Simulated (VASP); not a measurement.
# Te with and without spin-orbit coupling

What does spin-orbit coupling change in Te, and what does it cost? All runs use LDA. The start is a computed cell from the Materials Project.

Calculated with VASP 6.6.1; LDA; plane waves and PAW (Te), in the first sound run; inputs show where later runs differ.

## Step 1: Starting point

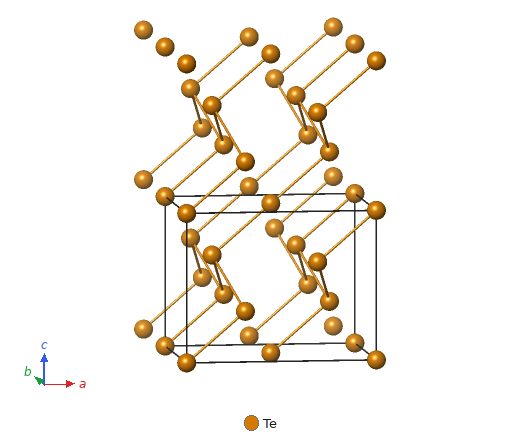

The cell as given, slightly off an axis (tellurium orange). 1×2×2 cells are drawn. This picture shows the conventional cell, with its axes. Bonds to atoms that aren't drawn are left out. Some periodic images of atoms are drawn too.

## Step 2: Reference run

A single point writes out density, ELF and potential. LDA, the lowest rung, knows the local density alone.

File INCAR:

```
SYSTEM = Te
PREC = Accurate
ENCUT = 400
EDIFF = 1E-06
NELM = 100
ISMEAR = -1
SIGMA = 0.05
LREAL = .FALSE.
ALGO = Normal
GGA = CA
NBANDS = 15
LORBIT = 11
LWAVE = .FALSE.
LCHARG = .TRUE.
ISIF = 2
LELF = .TRUE.
LVHAR = .TRUE.
```

File POSCAR:

```
Te
1.0
    3.8202894285     -2.1482026000      0.0000000000
    3.8202894285      2.1482026000      0.0000000000
   -0.0942908673      0.0000000000      5.9760906531
Te
3
Direct
    0.6905533900      0.6905533900      0.6611905100
    0.3094466100      0.3094466100      0.3388094900
    0.0000000000      0.0000000000      0.0000000000
```

File KPOINTS:

```
Automatic mesh
0
Gamma
7 7 5
0 0 0
```

Potentials, in the order of the species: Te (LDA family, release 64).

Run with:

```bash
> mpirun -np 4 vasp_std
```

The program printed:

```text
[banner, memory and clock lines left out]
running    4 mpi-ranks, on    1 nodes
 distrk:  each k-point on    4 cores,    1 groups
 distr:  one band on    1 cores,    4 groups

 POSCAR found type information on POSCAR Te
 POSCAR found :  1 types and       3 ions
 LDA part: xc-table for (Slater(with rela. corr.)+CA(PZ))
 , standard interpolation
|                                                                             |
|           W    W    AA    RRRRR   N    N  II  N    N   GGGG   !!!           |
|           W    W   A  A   R    R  NN   N  II  NN   N  G    G  !!!           |
|           W    W  A    A  R    R  N N  N  II  N N  N  G       !!!           |
|           W WW W  AAAAAA  RRRRR   N  N N  II  N  N N  G  GGG   !            |
|           WW  WW  A    A  R   R   N   NN  II  N   NN  G    G                |
|           W    W  A    A  R    R  N    N  II  N    N   GGGG   !!!           |
|                                                                             |
|     The number of bands has been changed from the values supplied in        |
|     The orbitals not found in the WAVECAR file will be initialized with     |
|     random numbers, which is usually adequate. For correlated               |
|     calculations, however, you should redo the groundstate calculation.     |
|     I found NBANDS = 15. Now, NBANDS = 16.                                  |
|                                                                             |

 POSCAR, INCAR and KPOINTS ok, starting setup
 FFT: planning ... GRIDC
 FFT: planning ... GRID_SOFT
 FFT: planning ... GRID
 WAVECAR not read
 entering main loop
       N       E                     dE             d eps       ncg     rms          rms(c)
DAV:   1     0.574553061303E+02    0.57455E+02   -0.54646E+03  2304   0.713E+02
DAV:   2    -0.780864071724E+01   -0.65264E+02   -0.62142E+02  3120   0.125E+02
DAV:   3    -0.112650683848E+02   -0.34564E+01   -0.34426E+01  2784   0.313E+01
DAV:   4    -0.113213533629E+02   -0.56285E-01   -0.56281E-01  3584   0.485E+00
DAV:   5    -0.113218646934E+02   -0.51133E-03   -0.51133E-03  2976   0.381E-01    0.124E+01
DAV:   6    -0.112943522625E+02    0.27512E-01   -0.39675E-02  2920   0.106E+00    0.758E+00
DAV:   7    -0.112886801114E+02    0.56722E-02   -0.30252E-02  2960   0.947E-01    0.625E-01
DAV:   8    -0.112881638880E+02    0.51622E-03   -0.33605E-03  2928   0.347E-01    0.239E-01
DAV:   9    -0.112879667192E+02    0.19717E-03   -0.51576E-04  3048   0.127E-01    0.102E-01
DAV:  10    -0.112879528926E+02    0.13827E-04   -0.16781E-04  2928   0.636E-02    0.344E-02
DAV:  11    -0.112879486394E+02    0.42532E-05   -0.27745E-05  2784   0.290E-02    0.146E-02
DAV:  12    -0.112879486218E+02    0.17623E-07   -0.14702E-06  2576   0.736E-03
   1 F= -.11287949E+02 E0= -.11284173E+02  d E =-.755182E-02
```

Elapsed: 23 s, on 4 MPI ranks of Intel Xeon Platinum 8259CL at 2.50GHz (Skylake/Cascade Lake), shared host; peak memory 0.54 GiB.

The logs omit lines about the potential files and the build; timing stands in the text.

OUTCAR, selected parts (step 2):

```text
ion  position               nearest neighbor table
   1  0.691  0.691  0.661-   2 3.03   2 3.03   3 3.09   3 3.31   3 3.31   2 3.47
   2  0.309  0.309  0.339-   1 3.03   1 3.03   3 3.09   3 3.31   3 3.31   1 3.47
   3  0.000  0.000  0.000-   1 3.09   2 3.09   1 3.31   1 3.31   2 3.31   2 3.31

  LATTYP: Found a base centered monoclinic cell.
 ALAT       =     7.6405788570
 B/A-ratio  =     0.5623140969
 C/A-ratio  =     0.7822489081
 COS(beta)  =    -0.0157760547

 Subroutine GETGRP returns: Found  4 space group operations
 (whereof  4 operations were pure point group operations)

The static configuration has the point symmetry C_2h.

 Found     72 irreducible k-points:

   k-points           NKPTS =     72   k-points in BZ     NKDIM =     72   number of bands    NBANDS=     16

   dimension x,y,z NGX =    30 NGY =   30 NGZ =   40
   dimension x,y,z NGXF=    60 NGYF=   60 NGZF=   80

   ENCUT  =  400.0 eV  29.40 Ry    5.42 a.u.   7.15  7.15  9.75*2*pi/ulx,y,z

   NELECT =      18.0000    total number of electrons

 k-points in reciprocal lattice and weights: Automatic mesh
   0.00000000  0.00000000  0.00000000       0.004
   0.14285714  0.00000000  0.00000000       0.016
   0.28571429  0.00000000  0.00000000       0.016
   0.42857143  0.00000000  0.00000000       0.016
   0.14285714  0.14285714  0.00000000       0.008
   0.28571429  0.14285714  0.00000000       0.016
   0.42857143  0.14285714  0.00000000       0.016
  -0.42857143  0.14285714 -0.00000000       0.016
  -0.28571429  0.14285714 -0.00000000       0.016
[...]
-0.14285714 -0.28571429  0.40000000       0.016
  -0.14285714 -0.14285714  0.40000000       0.008

 average (electrostatic) potential at core
       1 -89.5441       2 -89.5441       3 -89.3011

 E-fermi :   6.3200

 k-point     1 :       0.0000    0.0000    0.0000
  band No.  band energies     occupation
    ...
      5       3.6135      2.00000
      6       4.0464      2.00000
      7       4.2557      2.00000
      8       4.6663      2.00000
      9       4.8824      2.00000
     10       7.2483      0.00000
     11       7.2829      0.00000
     12       7.8155      0.00000
     13      10.9946      0.00000
     14      11.3940      0.00000
    ...

 k-point     2 :       0.1429    0.0000    0.0000
  band No.  band energies     occupation
    ...
      5       2.9524      2.00000
      6       3.3606      2.00000
      7       5.0436      2.00000
      8       5.1744      2.00000
      9       6.0892      1.98041
     10       6.4908      0.06359
     11       7.0525      0.00000
     12       7.4793      0.00000
     13      10.4965      0.00000
     14      11.1714      0.00000
    ...

 k-point     3 :       0.2857    0.0000    0.0000
  band No.  band energies     occupation
    ...
      5       2.1416      2.00000
      6       2.7026      2.00000
      7       4.3225      2.00000
      8       5.5232      2.00000
      9       5.6737      2.00000
     10       6.6790      0.00152
     11       6.9952      0.00000
     12       8.3002      0.00000
     13       9.3893      0.00000
     14      11.8756      0.00000
    ...

  Total       -1.6691321     -1.5318130     -1.9137184      0.0000000      0.0000000     -0.0121873
  in kB      -27.2635630    -25.0205959    -31.2586296      0.0000000      0.0000000     -0.1990667
  external PRESSURE =     -27.8475962 kB  Pullay stress =       0.0000000 kB

  energy-cutoff  :      400.00
  volume of cell :       98.09
      direct lattice vectors                 reciprocal lattice vectors
     3.820289429 -2.148202600  0.000000000     0.130880136 -0.232752721  0.002065029
     3.820289429  2.148202600  0.000000000     0.130880136  0.232752721  0.002065029
    -0.094290867  0.000000000  5.976090653     0.000000000  0.000000000  0.167333472

 POSITION                                       TOTAL-FORCE (eV/Angst)
 -----------------------------------------------------------------------------------
      5.21388      0.00000      3.95133        -0.073780      0.000000      0.033951
      2.33240      0.00000      2.02476         0.073780      0.000000     -0.033951
      0.00000      0.00000      0.00000        -0.000000     -0.000000      0.000000
 -----------------------------------------------------------------------------------
    total drift:                               -0.000000     -0.000000     -0.000000

  FREE ENERGIE OF THE ION-ELECTRON SYSTEM (eV)
  ---------------------------------------------------
  free  energy   TOTEN  =       -11.2879486218 eV

  energy  without entropy=      -11.2803968057  energy(sigma->0) =      -11.28417271

 total charge
# of ion       s       p       d       tot
------------------------------------------
    1        1.449   1.783   0.046   3.279
    2        1.449   1.783   0.046   3.279
    3        1.445   1.797   0.040   3.281
--------------------------------------------------
tot          4.343   5.363   0.133   9.839

[... 3 further parts left out ...]
```

This mesh shows a gap, but another run on the same cell finds none, so it misses the points where the bands meet. At this level the cell is under a tension of 2.8 GPa, so at these settings it is away from equilibrium.

This step gave:

| Item | Value |
| --- | --- |
| SCF cycles | 12 |
| electrons | 18 |
| bands | 16 |
| irreducible k-points | 72 |
| symmetry operations | 4 |
| free energy (TOTEN) | -11.29 eV |
| energy at zero smearing | -11.28 eV |
| Fermi energy | 6.32 eV |
| pressure | -2.785 GPa |

Force by atom:

```tsv
atom	x (eV/Å)	y (eV/Å)	z (eV/Å)	size
Te1	-0.0738	0.0000	0.0340	0.0812
Te2	0.0738	0.0000	-0.0340	0.0812
Te3	0.0000	0.0000	0.0000	0.0000
```

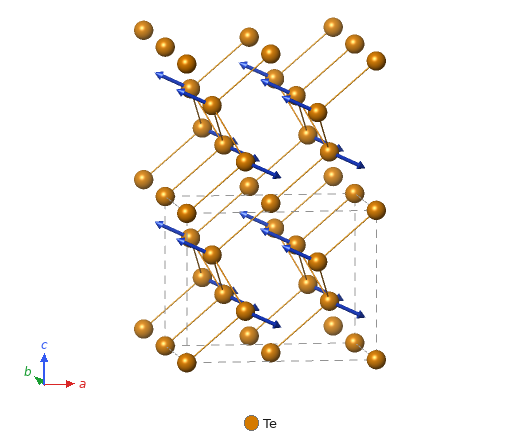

Force as arrows, the longest 0.0812 eV/Å. Bonds to atoms that aren't drawn are left out. 1×2×2 conventional cells are drawn. Some periodic images of atoms are drawn too.

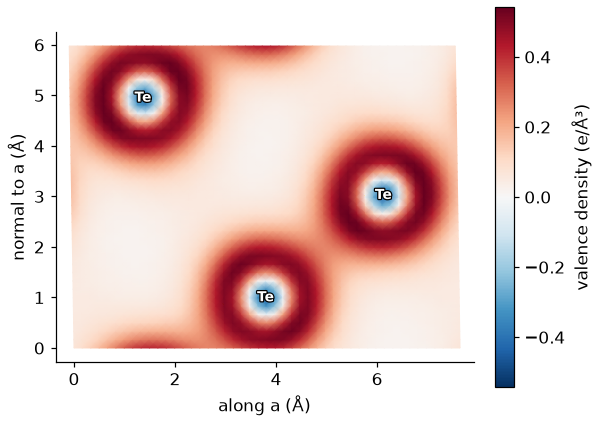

Valence density in the ac plane of the conventional cell at fractional y = 0.000, with atoms of Te within 0.2 Å of it. It is the smooth field of the valence electrons, not physical close to the nuclei. The map starts off the cell's origin, so that atoms lie inside it.

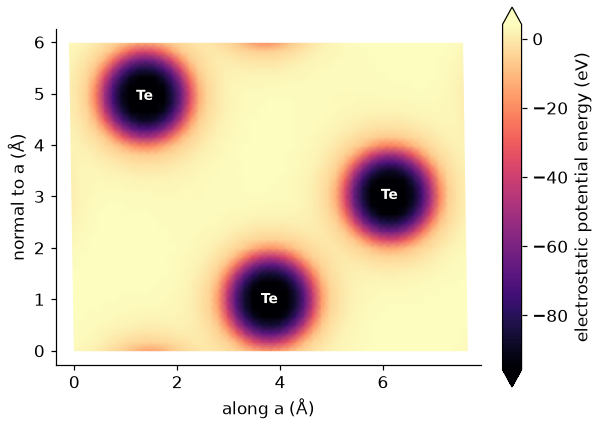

Electrostatic potential energy in the ac plane of the conventional cell at fractional y = 0.000, with atoms of Te within 0.2 Å of it. With pseudopotentials it is smooth inside the atoms' cores, unlike the true potential. The map starts off the cell's origin, so that atoms lie inside it.

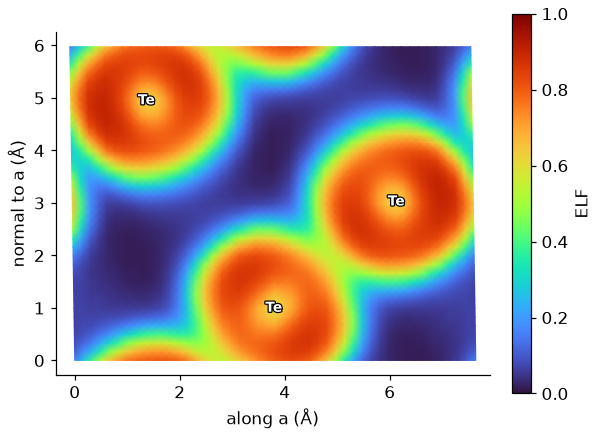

ELF in the ac plane of the conventional cell at fractional y = 0.000, with atoms of Te within 0.2 Å of it. It is the smooth field of the valence electrons, not physical close to the nuclei. The map starts off the cell's origin, so that atoms lie inside it.

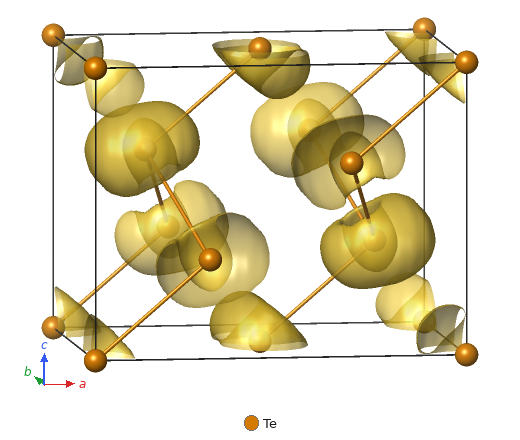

Surface of ELF = 0.82. Bonds to atoms that aren't drawn are left out.

The pressure is -2.78 GPa and the largest force 0.081 eV/Å, so the cell is not at a minimum at these settings.

## Step 3: Bands along the symmetry lines (LDA)

Levels along the symmetry lines show where the bands peak and cross; KPOINTS_OPT computes them in the converged potential.

File INCAR:

```
SYSTEM = Te
PREC = Accurate
ENCUT = 400
EDIFF = 1E-06
NELM = 100
ISMEAR = -1
SIGMA = 0.05
LREAL = .FALSE.
ALGO = Normal
GGA = CA
NBANDS = 22
LORBIT = 11
LWAVE = .FALSE.
LCHARG = .FALSE.
KPAR = 4
```

POSCAR is that of step 2.

KPOINTS is that of step 2.

File KPOINTS_OPT:

```
Line mode
16
Line-mode
Reciprocal
  0.00000000   0.00000000   0.00000000 GAMMA
  0.50000000   0.50000000  -1.00000000 Y

  0.50000000   0.50000000  -1.00000000 Y
  0.10634868   0.10634868  -1.47794325 F

  0.10634868   0.10634868  -1.47794325 F
  0.50000000   0.50000000  -0.50000000 L

  0.50000000   0.50000000  -0.50000000 L
  0.67252566   0.32747434  -0.50000000 I

  0.32747434  -0.32747434   0.50000000 I1
  0.00000000   0.00000000   0.50000000 Z

  0.00000000   0.00000000   0.50000000 Z
  0.89365132   0.89365132   0.47794325 F1

  0.50000000   0.50000000  -1.00000000 Y
  0.54490434   0.45509566  -1.00000000 X1

  0.45509566  -0.45509566   0.00000000 X
  0.00000000   0.00000000   0.00000000 GAMMA

  0.00000000   0.00000000   0.00000000 GAMMA
  0.50000000   0.00000000  -0.50000000 N

  0.50000000   0.00000000   0.00000000 M
  0.00000000   0.00000000   0.00000000 GAMMA
```

Run with:

```bash
> mpirun -np 4 vasp_std
```

The program printed:

```text
[banner, memory and clock lines left out]
running    4 mpi-ranks, on    1 nodes
 distrk:  each k-point on    1 cores,    4 groups
 distr:  one band on    1 cores,    1 groups

 POSCAR found type information on POSCAR Te
 POSCAR found :  1 types and       3 ions
 LDA part: xc-table for (Slater(with rela. corr.)+CA(PZ))
 , standard interpolation
 POSCAR, INCAR and KPOINTS ok, starting setup
 FFT: planning ... GRIDC
 FFT: planning ... GRID_SOFT
 FFT: planning ... GRID
 WAVECAR not read
 entering main loop
       N       E                     dE             d eps       ncg     rms          rms(c)
DAV:   1     0.517863019995E+02    0.51786E+02   -0.51973E+03  3168   0.518E+02
DAV:   2    -0.787800983266E+01   -0.59664E+02   -0.56989E+02  4204   0.101E+02
DAV:   3    -0.112652947503E+02   -0.33873E+01   -0.33512E+01  3952   0.238E+01
DAV:   4    -0.113206279406E+02   -0.55333E-01   -0.55322E-01  3884   0.370E+00
DAV:   5    -0.113218357167E+02   -0.12078E-02   -0.12078E-02  4064   0.509E-01    0.124E+01
DAV:   6    -0.112944096881E+02    0.27426E-01   -0.30763E-02  3684   0.774E-01    0.757E+00
DAV:   7    -0.112887980528E+02    0.56116E-02   -0.26232E-02  3684   0.702E-01    0.633E-01
DAV:   8    -0.112881652910E+02    0.63276E-03   -0.34094E-03  3732   0.276E-01    0.238E-01
DAV:   9    -0.112879732183E+02    0.19207E-03   -0.40363E-04  3880   0.915E-02    0.110E-01
DAV:  10    -0.112879534848E+02    0.19733E-04   -0.15354E-04  3716   0.481E-02    0.348E-02
DAV:  11    -0.112879485904E+02    0.48944E-05   -0.23037E-05  3642   0.214E-02    0.176E-02
DAV:  12    -0.112879486306E+02   -0.40226E-07   -0.14195E-06  3160   0.525E-03
   1 F= -.11287949E+02 E0= -.11284173E+02  d E =-.755177E-02
 Start KPOINTS_OPT (optional k-point list driver)
k-point batch [1-72\160]
       N       E                     dE             ncg
DAV:   1     0.555647001194E+04   -0.19840E+05     3168
DAV:   2     0.115120463192E+04   -0.44053E+04     4172
DAV:   3     0.891528929566E+03   -0.25968E+03     3946
DAV:   4     0.887245638972E+03   -0.42833E+01     4032
DAV:   5     0.887159934392E+03   -0.85705E-01     4024
DAV:   6     0.887156339700E+03   -0.35947E-02     4262
DAV:   7     0.887156266874E+03   -0.72826E-04     3756
DAV:   8     0.887156263472E+03   -0.34022E-05     2940
DAV:   9     0.887156263341E+03   -0.13060E-06     2604
[...]
k-point batch [145-160\160]
       N       E                     dE             ncg
DAV:   1     0.202131383992E+05   -0.24376E+04      704
DAV:   2     0.192234306294E+05   -0.98971E+03      942
DAV:   3     0.191599962637E+05   -0.63434E+02      858
DAV:   4     0.191589651607E+05   -0.10311E+01      894
DAV:   5     0.191589459221E+05   -0.19239E-01      892
DAV:   6     0.191589451553E+05   -0.76679E-03      920
DAV:   7     0.191589451329E+05   -0.22455E-04      866
DAV:   8     0.191589451319E+05   -0.97977E-06      688
```

It took 71 s on 4 MPI ranks; peak memory 1 GiB.

Parts of OUTCAR (step 3):

```text
The static configuration has the point symmetry C_2h.

 Found     72 irreducible k-points:

   k-points           NKPTS =     72   k-points in BZ     NKDIM =     72   number of bands    NBANDS=     22

   NELECT =      18.0000    total number of electrons

 E-fermi :   6.3200

 k-point     2 :       0.1429    0.0000    0.0000
  band No.  band energies     occupation
    ...
      5       2.9523      2.00000
      6       3.3606      2.00000
      7       5.0436      2.00000
      8       5.1743      2.00000
      9       6.0892      1.98041
     10       6.4908      0.06359
     11       7.0525      0.00000
     12       7.4793      0.00000
     13      10.4965      0.00000
     14      11.1714      0.00000
    ...

 k-point     6 :       0.2857    0.1429    0.0000
  band No.  band energies     occupation
    ...
      5       1.8808      2.00000
      6       3.5598      2.00000
      7       4.2687      2.00000
      8       5.3452      2.00000
      9       5.4611      2.00000
     10       7.1863      0.00000
     11       7.3059      0.00000
     12       7.8479      0.00000
     13      10.3440      0.00000
     14      10.4666      0.00000
    ...

  Total       -1.6687209     -1.5311554     -1.9132710      0.0000000      0.0000000     -0.0122902
  in kB      -27.2568464    -25.0098547    -31.2513215      0.0000000      0.0000000     -0.2007478
  external PRESSURE =     -27.8393408 kB  Pullay stress =       0.0000000 kB

 POSITION                                       TOTAL-FORCE (eV/Angst)
 -----------------------------------------------------------------------------------
      5.21388      0.00000      3.95133        -0.073734      0.000000      0.033908
      2.33240      0.00000      2.02476         0.073734      0.000000     -0.033908
      0.00000      0.00000      0.00000        -0.000000      0.000000      0.000000
 -----------------------------------------------------------------------------------
    total drift:                               -0.000000     -0.000000     -0.000000

  FREE ENERGIE OF THE ION-ELECTRON SYSTEM (eV)
  ---------------------------------------------------
  free  energy   TOTEN  =       -11.2879486306 eV

  energy  without entropy=      -11.2803968648  energy(sigma->0) =      -11.28417275

 total charge
# of ion       s       p       d       tot
------------------------------------------
    1        1.449   1.783   0.046   3.279
    2        1.449   1.783   0.046   3.279
    3        1.445   1.797   0.040   3.282
--------------------------------------------------
tot          4.343   5.363   0.133   9.839

[... 11 parts as in an earlier step ...]

[... 1 further part left out ...]
```

The k-mesh is coarse for a metal. Spin-orbit coupling is off here; with elements this heavy it splits and shifts levels by tenths of an eV or more. The path was typed for another setting of this lattice: F, F1, X, X1 and Y lie outside the first zone, so these labels don't mark the standard points and true extrema may be missed.

This step gave:

- bands: 22
- pressure: -2.784 GPa
- metallic: yes

Electronic bands along the path, in eV, zero at the Fermi level; # counts the bands kept:

```tsv
point	#4	#5	#6	#7	#8	#9	#10	#11
Γ	-2.27	-2.06	-1.65	-1.44	0.93	0.96	1.50	4.67
Y	-4.10	-3.98	-0.36	-0.17	0.04	0.21	2.38	3.61
F	-2.64	-2.29	-1.23	-1.03	0.35	0.49	1.33	3.98
L	-3.27	-3.14	-2.57	-0.11	0.24	2.28	2.39	4.21
I	-5.21	-0.46	-0.22	0.15	0.17	0.30	0.81	5.91
jump to I1	-5.21	-0.46	-0.22	0.15	0.17	0.30	0.81	5.91
Z	-2.63	-1.21	-0.81	-0.37	-0.22	-0.14	0.15	3.74
F1	-2.64	-2.29	-1.23	-1.03	0.35	0.49	1.33	3.98
jump to Y	-4.10	-3.98	-0.36	-0.17	0.04	0.21	2.38	3.61
X1	-4.13	-3.93	-1.29	-0.96	0.76	1.20	2.68	3.56
jump to X	-4.13	-3.93	-1.29	-0.96	0.76	1.20	2.68	3.56
Γ	-2.27	-2.06	-1.65	-1.44	0.93	0.96	1.50	4.67
N	-3.45	-2.77	-2.65	-0.25	0.23	1.94	2.61	4.26
jump to M	-4.14	-3.83	-0.65	-0.63	0.20	0.32	2.35	3.52
Γ	-2.27	-2.06	-1.65	-1.44	0.93	0.96	1.50	4.67
```

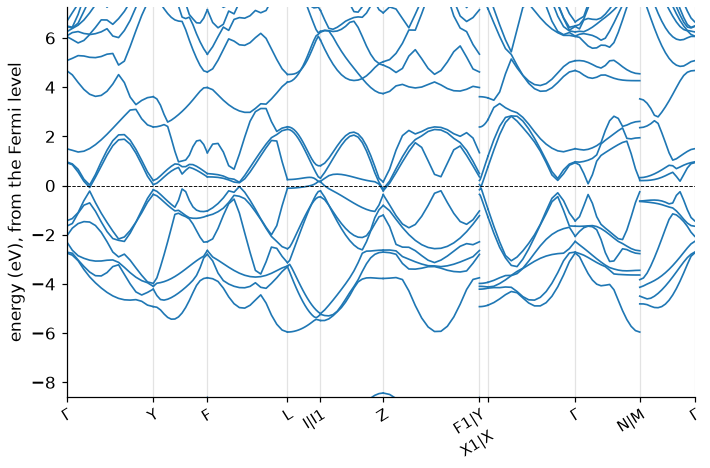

Electronic bands along the path.

Force by atom:

```tsv
atom	x (eV/Å)	y (eV/Å)	z (eV/Å)	size
Te1	-0.0737	0.0000	0.0339	0.0812
Te2	0.0737	0.0000	-0.0339	0.0812
Te3	0.0000	0.0000	0.0000	0.0000
```

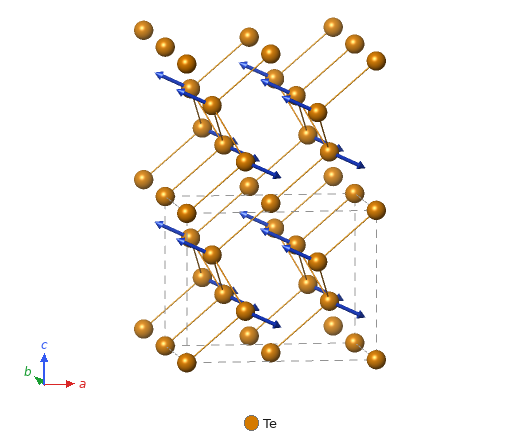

Force as arrows, the longest 0.0812 eV/Å. Bonds to atoms that aren't drawn are left out. 1×2×2 conventional cells are drawn. Some periodic images of atoms are drawn too.

There is no gap at this level.

(Part 1 of 4 ends here.)

[Lines on the potential files, build, host, timing and source positions are cut from VASP's logs without a mark.]

[Logs are printed without paths, hosts, clocks, repeated set-up lines and the standing remarks that a program may print on its own settings, such as how far it seeks lower states.]

[Hosts, paths, dates, database ids (printed as entryN), source tags and the programs' standing remarks are cut or masked in the printed files.]

[A measured line is paired with the nearest computed mode of its activity, which favours agreement.]

[In band tables of VASP the shares of atoms and orbitals are scaled to a sum of 1 inside the atoms' spheres.]
